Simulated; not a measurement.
A series of calculations on In31WP32

**1. Relaxation**

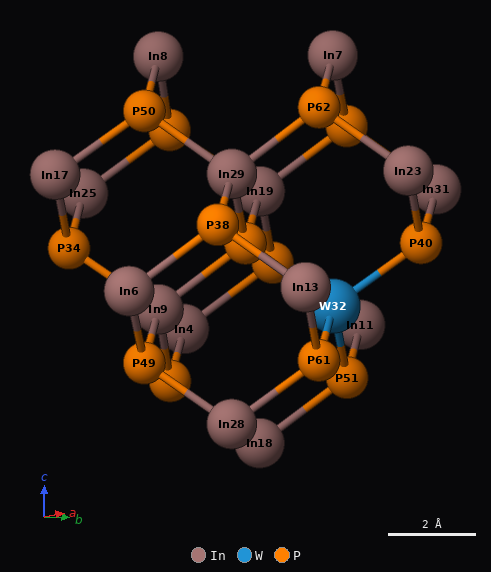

This is the input geometry for a relaxation of a defect cell of composition In31WP32 (cell charge +1). A ball-and-stick model of the atoms within 5.0 Å of the atom that moves most (axes of the cell of the calculation (origin shifted)), seen from a free direction.

The calculation used an electronic-structure code, DFT, PBEsol, PAW, plane waves.

Settings: plane-wave cutoff 420 eV; k-point mesh 1 × 1 × 1; mesh shifted by (0.25, 0.25, 0.25); collinear spin; atoms relaxed in a fixed cell; force threshold 0.03 eV/Å; at most 80 steps.

```xyz
64
Lattice="11.7560 0.0000 0.0000 0.0000 11.7560 0.0000 0.0000 0.0000 11.7560" Properties=species:S:1:pos:R:3 pbc="T T T"
In    0.0079    0.0031   11.7216
In   11.7441   11.7257    5.8910
In   11.7315    5.8664    0.0174
In   11.7429    5.8714    5.8493
In    5.8978   11.7150    0.0161
In    5.8817   11.7462    5.8677
In    5.8795    5.8502   11.7363
In    2.9540    2.9666    0.0268
In    2.9647    2.9624    5.8750
In    2.9526    8.8100   11.7329
In    2.9279    8.7920    5.8748
In    8.8359    2.9391   11.7231
In    8.8017    2.9386    5.8938
In    8.8064    8.8172    0.0296
In    8.7787    8.8042    5.8785
In    2.9053   11.7427    2.9302
In    2.9332    0.0129    8.8409
In    2.9560    5.8777    2.9272
In    2.9432    5.8987    8.8164
In    8.8092   11.7031    2.9372
In    8.7892   11.7401    8.8013
In    8.8589    5.9005    2.9889
In    8.8134    5.8843    8.7993
In    0.0137    2.9018    2.9581
In   11.7501    2.9628    8.8318
In   11.7468    8.8001    2.9286
In    0.0024    8.8219    8.8007
In    5.9094    2.9235    2.9404
In    5.8817    2.9459    8.7905
In    5.8767    8.8151    2.9505
In    5.9104    8.8028    8.7886
W     5.8706    5.8660    5.8834
P     1.4828    1.4679    1.4244
P     1.4574    1.4920    7.3358
P     1.4478    7.3627    1.4533
P     1.4911    7.3246    7.3581
P     7.3680    1.4690    1.4400
P     7.3477    1.4734    7.3853
P     7.3456    7.3560    1.4629
P     7.3653    7.3088    7.3201
P     4.4371    4.3804    1.4729
P     4.4044    4.4143    7.3811
P     4.4073   10.2792    1.4591
P     4.4093   10.2910    7.3846
P    10.2926    4.4049    1.4974
P    10.2648    4.4028    7.3241
P    10.3175   10.3282    1.5043
P    10.2849   10.2955    7.3208
P     4.4312    1.4874    4.3996
P     4.4290    1.4909   10.2909
P     4.3987    7.3419    4.4256
P     4.4111    7.3237   10.2996
P    10.2841    1.4540    4.4213
P    10.2713    1.4457   10.3030
P    10.2646    7.3463    4.4044
P    10.2556    7.3451   10.3188
P     1.4598    4.3932    4.4143
P     1.4481    4.3899   10.2784
P     1.4741   10.2876    4.4188
P     1.4794   10.2698   10.2707
P     7.3389    4.3868    4.3955
P     7.3753    4.3672   10.3043
P     7.3820   10.2884    4.4114
P     7.3173   10.2940   10.2530
```

> What does the optimiser find from here?

The energy falls by 1.221 eV per cell of the calculation in 3 geometry steps. Largest force component: 1.5 eV/Å at the start, 0.0095 eV/Å at the end. The largest moves, 0.20 Å, are those of P40 and P42. P42 goes roughly along [1 1 −1]. By element the largest moves are P 0.20 Å, In 0.06 Å, W 0.02 Å. The cell stays as it was. Some distances before and after: W32–P61 2.561 → 2.354 Å, W32–P42 2.550 → 2.354 Å, W32–P51 2.544 → 2.354 Å, W32–P40 2.526 → 2.348 Å. Among the angles between lasting bonds that change: In19–P42–In29 111.3° → 106.2°, In9–P42–W32 107.6° → 112.1°, In9–P42–In19 110.2° → 106.0°. The run took 7.4 s on 1 × NVIDIA GB200 with 8 threads of Arm Neoverse-V2, peak memory 2.2 GiB.

After the run, drawn alike:

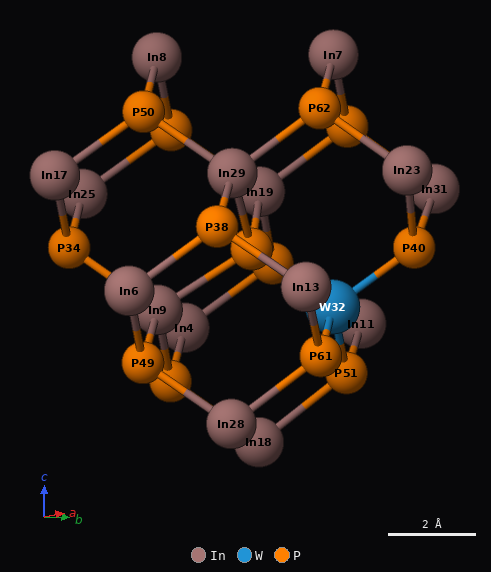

Limits of the set-up: the cell is charged, on a uniform background, and energies carry no finite-size correction.

**2. Relaxation**

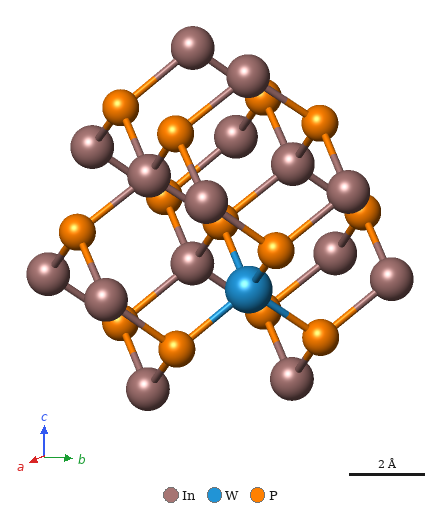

Starting structure of a defect cell of composition In$_{31}$WP$_{32}$ (cell charge −1). The picture is a ball-and-stick view of the atoms within 5.0 Å of the atom that moves most (axes of the cell of the calculation (origin shifted)), seen slightly off an axis.

Theory: DFT, PBEsol, PAW, plane waves.

Settings: plane-wave cutoff 420 eV; k-point mesh 1 × 1 × 1; mesh shifted by (0.25, 0.25, 0.25); collinear spin; atoms relaxed in a fixed cell; force threshold 0.03 eV/Å; at most 80 steps.

```
CELL_PARAMETERS angstrom
11.75602 0.00000 0.00000
0.00000 11.75602 0.00000
0.00000 0.00000 11.75602
ATOMIC_POSITIONS crystal
In 0.00067 0.00027 0.99708
In 0.99899 0.99742 0.50111
In 0.99791 0.49901 0.00148
In 0.99888 0.49943 0.49755
In 0.50168 0.99651 0.00137
In 0.50031 0.99917 0.49912
In 0.50013 0.49764 0.99832
In 0.25128 0.25235 0.00228
In 0.25218 0.25199 0.49974
In 0.25116 0.74940 0.99803
In 0.24906 0.74787 0.49973
In 0.75161 0.25001 0.99720
In 0.74870 0.24997 0.50135
In 0.74910 0.75002 0.00252
In 0.74674 0.74891 0.50004
In 0.24713 0.99887 0.24925
In 0.24950 0.00110 0.75203
In 0.25144 0.49997 0.24900
In 0.25036 0.50176 0.74995
In 0.74934 0.99550 0.24985
In 0.74764 0.99865 0.74867
In 0.75356 0.50192 0.25425
In 0.74969 0.50053 0.74849
In 0.00117 0.24684 0.25163
In 0.99950 0.25202 0.75126
In 0.99921 0.74856 0.24911
In 0.00020 0.75042 0.74861
In 0.50267 0.24868 0.25011
In 0.50032 0.25059 0.74774
In 0.49989 0.74984 0.25098
In 0.50275 0.74879 0.74758
W 0.49937 0.49898 0.50045
P 0.12613 0.12486 0.12117
P 0.12397 0.12691 0.62400
P 0.12316 0.62630 0.12363
P 0.12684 0.62305 0.62590
P 0.62674 0.12496 0.12249
P 0.62501 0.12533 0.62821
P 0.62484 0.62572 0.12444
P 0.62652 0.62171 0.62267
P 0.37743 0.37261 0.12529
P 0.37465 0.37549 0.62786
P 0.37489 0.87437 0.12411
P 0.37507 0.87538 0.62816
P 0.87552 0.37469 0.12737
P 0.87315 0.37451 0.62301
P 0.87763 0.87855 0.12796
P 0.87486 0.87577 0.62272
P 0.37693 0.12653 0.37424
P 0.37674 0.12682 0.87537
P 0.37417 0.62452 0.37645
P 0.37522 0.62297 0.87612
P 0.87480 0.12368 0.37609
P 0.87371 0.12297 0.87640
P 0.87313 0.62490 0.37465
P 0.87237 0.62479 0.87775
P 0.12418 0.37370 0.37549
P 0.12318 0.37342 0.87431
P 0.12539 0.87509 0.37588
P 0.12584 0.87358 0.87365
P 0.62427 0.37316 0.37389
P 0.62737 0.37149 0.87651
P 0.62794 0.87516 0.37525
P 0.62243 0.87564 0.87215
```

**Where does the relaxation end?**

After 3 geometry steps the energy has fallen by 1.429 eV per cell of the calculation. Largest force component: 1.6 eV/Å at the start, 0.018 eV/Å at the end. The atom that moves furthest is P42 (0.25 Å along [2 2 −3]). By element the largest moves are P 0.25 Å, In 0.10 Å, W 0.03 Å. The cell stays as it was. Some distances before and after: W32–P61 2.561 → 2.320 Å, W32–P42 2.550 → 2.320 Å, W32–P51 2.544 → 2.320 Å, W32–P40 2.526 → 2.350 Å. Bond angles that change, for instance: In9–P42–W32 107.6° → 114.9°, P42–In19–P58 108.3° → 115.0°, In19–P42–In29 111.3° → 104.7°. The program noted that the starting moments weren't kept. Cost: 6.3 s on 1 × NVIDIA GB200 with 8 threads of Arm Neoverse-V2, peak memory 2.1 GiB.

History of the run:

```json
{"step": "0", "E − E(0), meV/atom": "0.00", "largest force component, eV/Å": "1.5554"}
{"step": "1", "E − E(0), meV/atom": "-21.19", "largest force component, eV/Å": "0.3819"}
{"step": "2", "E − E(0), meV/atom": "-22.23", "largest force component, eV/Å": "0.1036"}
{"step": "3", "E − E(0), meV/atom": "-22.33", "largest force component, eV/Å": "0.0180"}
```

The end point in the same view:

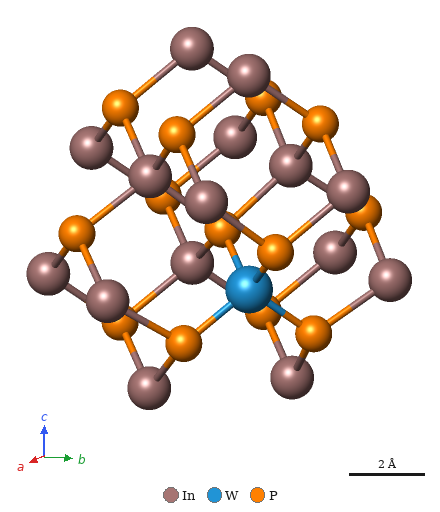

Limits of the set-up: the cell is charged, on a uniform background, and energies carry no finite-size correction.

**3. Defect**

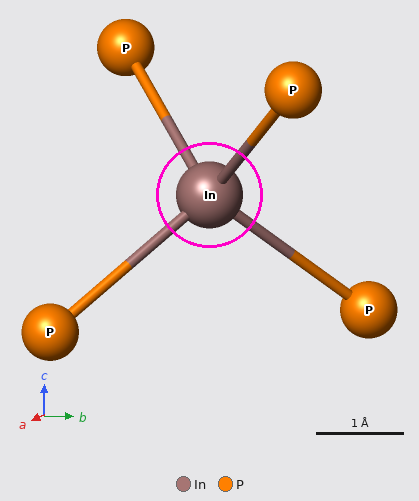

Perfect InP. The picture is a ball-and-stick view of the atoms within 3.8 Å of one point, seen slightly off an axis.

All numbers below come from an electronic-structure code, DFT, PBEsol, PAW, plane waves. Settings: plane-wave cutoff 420 eV; k-point mesh 1 × 1 × 1; mesh shifted by (0.25, 0.25, 0.25); collinear spin. Fermi-Dirac smearing of 0.01 eV. A uniform background neutralises the charged cell. The axes drawn are those of the host's conventional cell.

An indium atom is replaced by tungsten at the ringed place, in charge state +1. The supercell has 64 sites, and the atoms are relaxed at the host's cell.

Question: How do the neighbours respond?

Answer: In the host the In atom has 4 P at 2.55 Å; the W atom ends with 4 P at 2.35 Å. Of the host's atoms, a phosphorus atom moves furthest from its site, by 0.22 Å. The cell's net moment is 2.00 μB.

The relaxed defect, seen from the same direction:

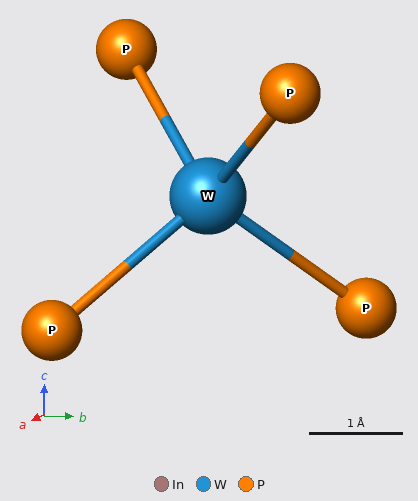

Limits of the set-up: the cell is charged, on a uniform background, and energies carry no finite-size correction.
